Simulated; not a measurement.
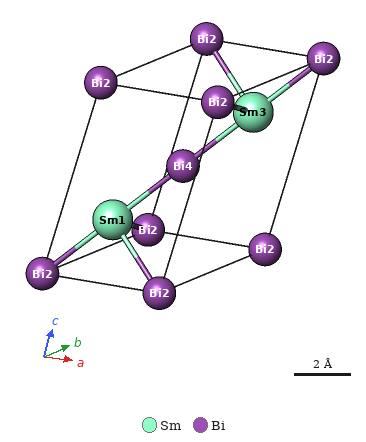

Fig. 1: The structure as given in the input (ball-and-stick view of the reduced cell, seen at an oblique angle; atoms are numbered from 1 in the order of the input). Near neighbours in the crystal (not all of them lie inside the picture): Sm has 6 Bi at 3.29 Å; Bi has 6 Sm at 3.29 Å.

**Run report: SmBi, single-point calculation**

System: SmBi (Fm-3m, 4 atoms in the cell).
Method: DFT, PBE, plane waves, PAW.

The structure was built on a prototype by a generator; it need not be a known phase. The run did not end well. Figures and captions count atoms from 1; the log counts them from 0 in places.

Input file
```yaml
crystal:
  lattice:
    - [1.24999653581e-11, 3.287435737912, 3.287435737888]
    - [3.287435737912, 1.24999653581e-11, 3.287435737888]
    - [6.574871475733, 6.574871475733, 1.666656043816e-11]
  atoms:
    - { symbol: Sm, position: [0.5, 0.5, 0.25], spin: 5.0 }
    - { symbol: Bi, position: [0.0, 0.0, 0.0] }
    - { symbol: Sm, position: [0.5, 0.5, 0.75], spin: -5.0 }
    - { symbol: Bi, position: [0.0, 0.0, 0.5] }
basis:
  ecutwfc: 420
  ecutrho_ratio: 4
  xc_grid: 2
kpoints:
  mp_grid: { grid: [10, 10, 5] }
hamiltonian:
  xc: pbe
scf:
  occupations: { method: gaussian, width: 0.05 }
output:
  forces: true
  stress: true
magnetization:
  spin_polarized: true
```

Hardware: 2 threads of Arm Neoverse V2, 24 GiB of memory available, shared host.

Launch command:
```bash
dft run input.yaml --threads 2 --pin off --max-ram 2662MiB --backend cpu --events-out ev --progress --plain --runs-dir out
```

Output
```
Warning: where an SCF of this run starts from atoms to list the orders of its open shells, Sm (site 0, from 0) starts with 5.22 μB on its 4f shell, in the place of the 5.00 μB that the deck gives it: an open f shell starts with all that it can hold by Hund's first rule. To start from spheres of the given moment, type scf.initial_density.shell_occupations: []
Warning: where an SCF of this run starts from atoms to list the orders of its open shells, Sm (site 2, from 0) starts with -5.22 μB on its 4f shell, in the place of the -5.00 μB that the deck gives it: an open f shell starts with all that it can hold by Hund's first rule. To start from spheres of the given moment, type scf.initial_density.shell_occupations: []
band count auto-derived: 45 (N_el = 62.0; filled up to band 31; 44 by the electrons, moments and atoms)
Engine: dft, aarch64-unknown-linux-gnu
Pseudopotentials: kind: paw
Pseudopotential: Sm, paw, valence charge 16, recommended cutoff 420 eV (normal), Sm.paw
Pseudopotential: Bi, paw, valence charge 15, recommended cutoff 420 eV (normal), Bi.paw
Functional definition: PBE
  parameter kappa = 0.804
  parameter beta = 0.06672455060314922
  exchange = pbe_x(kappa = kappa, mu = beta*pi^2/3)
  correlation = pbe_c(beta = beta)
Crystal: 4 atoms, lattice volume = 142.112 Å³
Basis set: ecut = 420 eV, 2791 PW (Γ), exchange–correlation on 64×64×128 points (8 copies of the dense FFT grid, shifted against one another)
Bands: 45, of which v1, the nominal top of the filled ones, is band 31 counted from 1 (30 counted from 0)
Symmetry: 12 space group operations
Space group: R-3m (ITA 166), of the structure as read, at distance tolerance 5.2e-5 Å
Magnetic group: BNS 166.102 (UNI 1332), of the structure as read, at distance tolerance 5.2e-5 Å
k-points: 58 of 500
Non-local potential: Sm, projectors of the file, l = 0: 3, l = 1: 2, l = 2: 2, l = 3: 3
Non-local potential: Bi, projectors of the file, l = 0: 2, l = 1: 2, l = 2: 2, l = 3: 2
PAW form: soft (Blöchl's): semilocal exchange-correlation on the pseudo side does not see the compensation charge
PAW one-centre angular grid: Sm, 590 points (default); XC on 64 Gauss nodes
PAW one-centre angular grid: Bi, 590 points (default); XC on 64 Gauss nodes
Initial density: superposition of atomic densities (chi_scale 0.1, normalization cell, long waves kept (reshape's long-wave potential 0.00 eV rms))
Starting moments: Σ|m| = 10 μB on 2 of 4 sites
Starting magnetic order: antiferromagnet; a translation exchanges its spin sublattices: spin-degenerate at every k-point
Initial wavefunctions: pseudopotential atomic-orbital guess
Functional: x = pbe(κ = 0.804, μ = 0.2195149727645171), c = pbe(β = 0.06672455060314922)
SCF iter   1: F=—  HF=-41299.841332 eV  |F-HF|=—  |Δ(HF+E_count)|=         —  Δρ=3.58e-2 (↑3.58e-2 ↓3.58e-2)  dr2=7.76e0  dr2_m=6.48e-1  M=0.000 μB ∫|m|=11.616 μB  β_m=0.30  ethr=3.10e-3  ⟨swp⟩=6.1  Hψ=19910  notcnv=0  defer=2
Mixer restart at iter 1: flushing history
preconditioner: auto → Kerker (q_TF=auto, 2.376 Å⁻¹)  [metal: Δε(μ)=0.005 eV  Ē_g=13.349 eV  σ=0.050 eV  W_gap=0.05  n_scr=28 (ndim 8)  ℏωp=23.7 eV  f_vac=0.000  D(μ)=35.12/eV (n_scr^D=706)]
spin=Collinear: Kerker preconditioning applied to the charge; magnetization (m = ρ↑ − ρ↓) channel mixes plain (no charge-response kernel on spin).
SCF iter   2: F=—  HF=-41292.991236 eV  |F-HF|=—  |Δ(HF+E_count)|=    6.85e0  Δρ=2.14e-2 (↑2.14e-2 ↓2.14e-2)  dr2=3.27e0  dr2_m=2.03e-1  M=0.000 μB ∫|m|=11.577 μB  β_m=0.47  ethr=3.10e-3  ⟨swp⟩=4.2  Hψ=11150  notcnv=0  defer=346
SCF iter   3: F=—  HF=-41287.404910 eV  |F-HF|=—  |Δ(HF+E_count)|=    5.59e0  Δρ=7.66e-3 (↑7.66e-3 ↓7.66e-3)  dr2=5.30e-1  dr2_m=1.86e-2  M=-0.000 μB ∫|m|=11.676 μB  β_m=0.59  ethr=3.10e-3  ⟨swp⟩=3.6  Hψ=10554  notcnv=0  defer=756
SCF iter   4: F=—  HF=-41285.263176 eV  |F-HF|=—  |Δ(HF+E_count)|=    2.14e0  Δρ=2.13e-3 (↑2.12e-3 ↓2.13e-3)  dr2=4.84e-2  dr2_m=3.55e-4  M=-0.000 μB ∫|m|=11.822 μB  β_m=0.80  ethr=8.55e-4  ⟨swp⟩=4.2  Hψ=10522  notcnv=0  defer=884
SCF iter   5: F=—  HF=-41285.142094 eV  |F-HF|=—  |Δ(HF+E_count)|=   1.21e-1  Δρ=9.59e-4 (↑9.37e-4 ↓9.59e-4)  dr2=6.11e-3  dr2_m=1.55e-4  M=0.000 μB ∫|m|=11.858 μB  β_m=0.90  ethr=7.80e-5  ⟨swp⟩=4.4  Hψ=11543  notcnv=0  defer=846
SCF iter   6: F=—  HF=-41285.140569 eV  |F-HF|=—  |Δ(HF+E_count)|=         —  Δρ=6.26e-3 (↑6.26e-3 ↓6.24e-3)  dr2=1.58e-2  dr2_m=2.55e-2  M=-0.000 μB ∫|m|=11.804 μB  β_m=0.90  ethr=9.86e-6  ⟨swp⟩=3.0  Hψ=9488  notcnv=0  defer=846
Mixer restart at iter 6: flushing history
iteration 6: the lowest order of the open f orbitals that was found in this iteration's bands is taken; the next order that was found lies 11 meV over it there
SCF iter   7: F=—  HF=-41285.270853 eV  |F-HF|=—  |Δ(HF+E_count)|=         —  Δρ=1.44e-2 (↑2.41e-3 ↓1.44e-2)  dr2=3.74e-1  dr2_m=6.91e-2  M=0.170 μB ∫|m|=11.552 μB  β_m=0.90  ethr=9.86e-6  ⟨swp⟩=3.6  Hψ=10120  notcnv=0  defer=846
Mixer restart at iter 7: flushing history
SCF iter   8: F=—  HF=-41285.253469 eV  |F-HF|=—  |Δ(HF+E_count)|=         —  Δρ=1.30e-2 (↑1.60e-3 ↓1.30e-2)  dr2=1.92e-1  dr2_m=5.71e-2  M=0.046 μB ∫|m|=11.676 μB  β_m=0.90  ethr=9.86e-6  ⟨swp⟩=4.8  Hψ=16337  notcnv=0  defer=679
Mixer restart at iter 8: flushing history
SCF iter   9: F=—  HF=-41285.394229 eV  |F-HF|=—  |Δ(HF+E_count)|=   1.41e-1  Δρ=9.82e-3 (↑1.25e-3 ↓9.82e-3)  dr2=1.26e-1  dr2_m=3.03e-2  M=0.098 μB ∫|m|=11.615 μB  β_m=0.68  ethr=9.86e-6  ⟨swp⟩=5.8  Hψ=17700  notcnv=0  defer=702
SCF iter  10: F=—  HF=-41285.243225 eV  |F-HF|=—  |Δ(HF+E_count)|=   1.51e-1  Δρ=2.53e-3 (↑2.83e-4 ↓2.53e-3)  dr2=1.04e-2  dr2_m=2.11e-3  M=0.050 μB ∫|m|=11.667 μB  β_m=0.84  ethr=9.86e-6  ⟨swp⟩=4.4  Hψ=14487  notcnv=0  defer=747
SCF iter  11: F=—  HF=-41285.263963 eV  |F-HF|=—  |Δ(HF+E_count)|=   2.07e-2  Δρ=1.09e-3 (↑3.27e-4 ↓1.09e-3)  dr2=5.45e-3  dr2_m=2.80e-4  M=0.011 μB ∫|m|=11.706 μB  β_m=0.92  ethr=9.86e-6  ⟨swp⟩=3.0  Hψ=10259  notcnv=0  defer=744
SCF iter  12: F=—  HF=-41285.264448 eV  |F-HF|=—  |Δ(HF+E_count)|=   4.85e-4  Δρ=7.99e-4 (↑2.90e-4 ↓7.99e-4)  dr2=1.45e-3  dr2_m=2.26e-4  M=0.008 μB ∫|m|=11.707 μB  β_m=0.78  ethr=8.79e-6  ⟨swp⟩=2.1  Hψ=7538  notcnv=0  defer=734
SCF iter  13: F=—  HF=-41285.265002 eV  |F-HF|=—  |Δ(HF+E_count)|=         —  Δρ=3.54e-4 (↑1.34e-4 ↓3.54e-4)  dr2=2.34e-4  dr2_m=5.00e-5  M=0.006 μB ∫|m|=11.712 μB  β_m=0.78  ethr=2.34e-6  ⟨swp⟩=2.1  Hψ=9653  notcnv=0  defer=728
Mixer restart at iter 13: flushing history
SCF iter  14: F=—  HF=-41285.265214 eV  |F-HF|=—  |Δ(HF+E_count)|=   2.13e-4  Δρ=1.13e-4 (↑1.13e-4 ↓7.58e-5)  dr2=5.17e-5  dr2_m=4.09e-6  M=0.004 μB ∫|m|=11.712 μB  β_m=0.71  ethr=3.77e-7  ⟨swp⟩=2.0  Hψ=9620  notcnv=0  defer=729
SCF iter  15: F=—  HF=-41285.265426 eV  |F-HF|=—  |Δ(HF+E_count)|=   2.11e-4  Δρ=1.60e-4 (↑5.46e-5 ↓1.60e-4)  dr2=7.64e-5  dr2_m=8.11e-6  M=0.003 μB ∫|m|=11.714 μB  β_m=0.86  ethr=8.33e-8  ⟨swp⟩=2.0  Hψ=9188  notcnv=0  defer=728
SCF iter  16: F=—  HF=-41285.265480 eV  |F-HF|=—  |Δ(HF+E_count)|=   5.45e-5  Δρ=2.65e-5 (↑2.05e-5 ↓2.65e-5)  dr2=3.76e-6  dr2_m=2.33e-7  M=0.000 μB ∫|m|=11.716 μB  β_m=0.87  ethr=8.33e-8  ⟨swp⟩=2.0  Hψ=9211  notcnv=0  defer=729
```

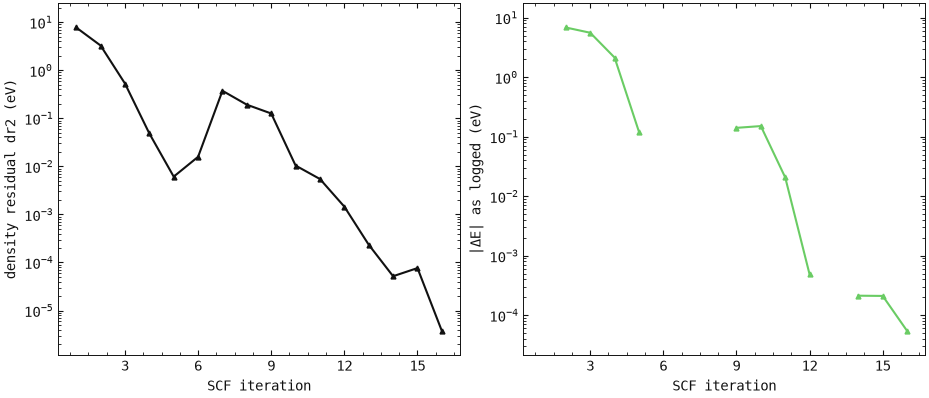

Fig. 2: Convergence of the self-consistent field: density residual dr2 and size of the energy change against the SCF iteration. The run ended after 16 iterations.

Outcome

```tsv
quantity	value
outcome	stopped at the time limit
space group (tolerance 0.01 Å)	Fm-3m (225)
wall time	59 s (CPU time 1.9 min)
peak memory	0.72 GiB
```

What went wrong

Settings chosen away from the usual ones: basis.xc_grid = 2. The run was cut off by its time limit, so the output is incomplete.
